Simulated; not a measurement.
## Electronic structure of LiLaO$_{2}$ in real space

Input file:

```
crystal:
  lattice:
    - [1.8849353467, 1.1749345151, 8.3942364496]
    - [-1.9599900795, 1.2169267095, 8.4060013149]
    - [-0.0011610593, -2.1371909876, 8.3660740801]
  atoms:
    - { symbol: Li, position: [0.8233535814, 0.8939108353, 0.7462128566] }
    - { symbol: Li, position: [0.2030003162, 0.1375606029, 0.1867988541] }
    - { symbol: La, position: [0.5492091985, 0.3365487621, 0.3152753644] }
    - { symbol: La, position: [0.5810602577, 0.7003034865, 0.5326343542] }
    - { symbol: O, position: [0.4904310594, 0.6015103147, 0.4293972819] }
    - { symbol: O, position: [0.7871685431, 0.7071823475, 0.7371758002] }
    - { symbol: O, position: [1.0147947131, 0.0092139484, -0.0406516565] }
    - { symbol: O, position: [0.2909203568, 0.2387829265, 0.1961203623] }
kpoints:
  mp_grid: { grid: [6, 6, 6] }
hamiltonian:
  xc: pbesol
scf:
  occupations: { method: fermi_dirac, width: 0.05 }
relax:
  f_tol: 0.01
  cell: {}
  max_steps: 120
output:
  write_density: true
  write_potential: true
  elf: true
  volumetric_format: npy
```

Launched as:

```sh
dft run input.yaml --threads 4 --pin off --max-ram 4608MiB --backend cpu --events-out ev --progress --plain --runs-dir out
```

Below, planes, directions and counts refer to the conventional cell (a = 6.63 Å, b = 3.89 Å, c = 8.60 Å, α = 90.02°, β = 105.27°, γ = 89.97°).

The fields are those of the run's last geometry, not of the input's.

Space group C2; started from the I-III-VI2 or I-V-VI2 ordering on rocksalt lattice prototype, which need not be the ambient phase; changed on purpose from its base cell (shaken).

Theory: DFT, PBEsol, plane waves, PAW.

In a PAW calculation such maps are meaningful between the atoms, not at the nuclei.

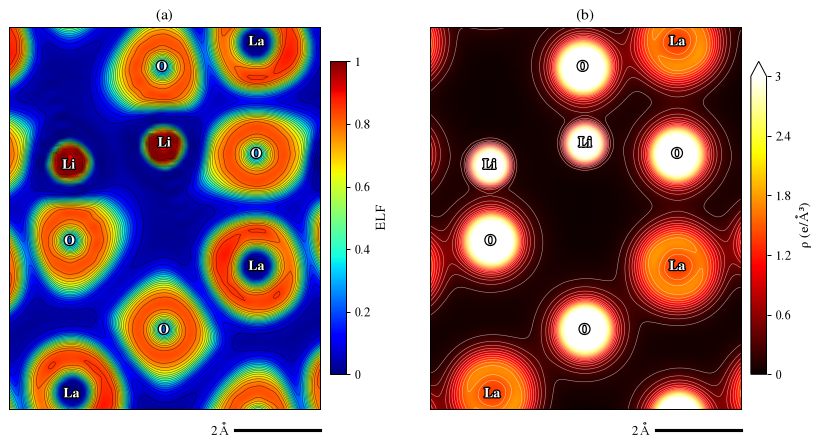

Figure 1. (a) electron localisation function; (b) valence pseudo-density on the (010) plane of the conventional cell.

> Read the bonding off the picture.

The plane passes through Li, La and O nuclei. Li–O (1.80 Å): the density is about 0.54 e/Å³ at the midpoint; the ELF peaks at about 0.85 in the valence shell of O, 0.7 Å from its nucleus, and falls to about 0.05 next to Li (an ionic contact with no shared pair). La–O (2.31 Å): the density is about 0.57 e/Å³ at the midpoint; the ELF is about 0.30 at the midpoint: a largely ionic contact. La–O (2.65 Å): ρ at the midpoint is about 0.29 e/Å³; the ELF is about 0.15 at the midpoint; a closed-shell, largely ionic contact. Between the atoms the lowest density in this plane is 0.02 e/Å³. The features right at Li and La lie inside the PAW spheres, where the map follows smoothed inner orbitals and isn't to be read closely.

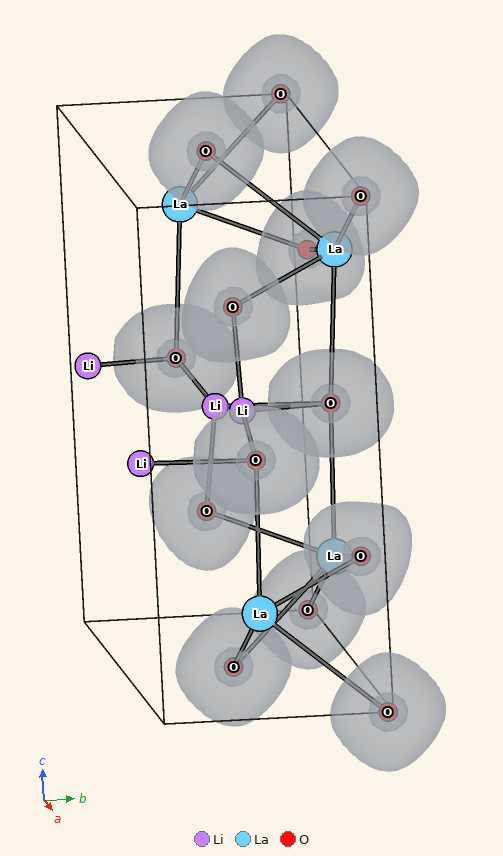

Figure 2. Isosurface of the electron localisation function at 0.65 (grey), seen slightly off an axis. Core shells and regions of very low density are left out. Sticks mark near contacts.

> Where are the electrons localised?

At this value the surface marks out eight regions wrapped around O (the valence shell of each), counted in one cell of 16 atoms. Any copies at cell faces, edges or corners count once. Along the contacts the grid gives the following. La–O (2.30 Å): the ELF peaks at about 0.80 in the valence shell of O, 0.6 Å from its nucleus, and drops to about 0.25 between the two atoms (a largely ionic contact).

> Does the calculation give a band gap?

It is gapped, with a Kohn–Sham gap of 3.9 eV on the k-point mesh (the band edges may lie off the mesh, which would make the gap smaller).

Run time: the PBEsol relaxation behind this (8 atoms in its input) took 2.7 min of wall time on 4 threads of Arm Neoverse V2, with a peak memory of 0.66 GiB. The host was shared, so the time is rough. The program was a development build.
